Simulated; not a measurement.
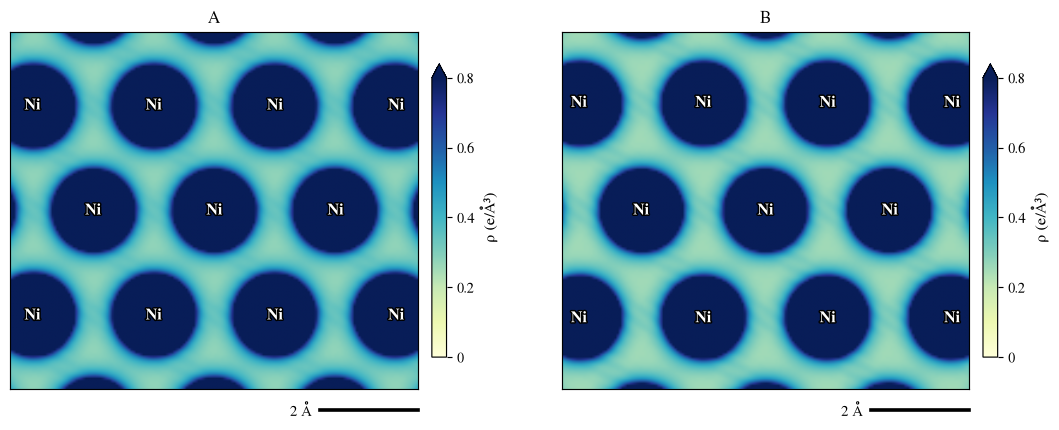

Ni. The valence charge density (pseudo) of two cells that differ in size, on the (001) plane of each (indices in the axes of the calculation cell), at one length scale and on one colour scale; one has 10.6 and the other 11.4 Å³ an atom.

These are results of DFT, r2SCAN, plane waves (500 eV) with PAW, scalar-relativistic, not measurements.

The density is the valence pseudo-density of a PAW calculation; it isn't the true density close to the nuclei.

Question: Which is the denser cell? Describe the effect of the change.

Answer: Panel A is the smaller cell, by 7 % in volume. From the larger cell to the smaller, Ni–Ni goes from 2.52 to 2.46 Å, and the density at its midpoint from 0.3 to 0.34 e/Å³; the largest moment (Ni) goes from 0.9 to 0.8 μB.

Run times: of two timed runs behind this (inputs of 4 atoms), the shorter took 4.2 min of wall time and the longer 9 min, on one thread of Intel Xeon Platinum 8259CL (Skylake/Cascade Lake). The hosts were shared, and the program was a development build.
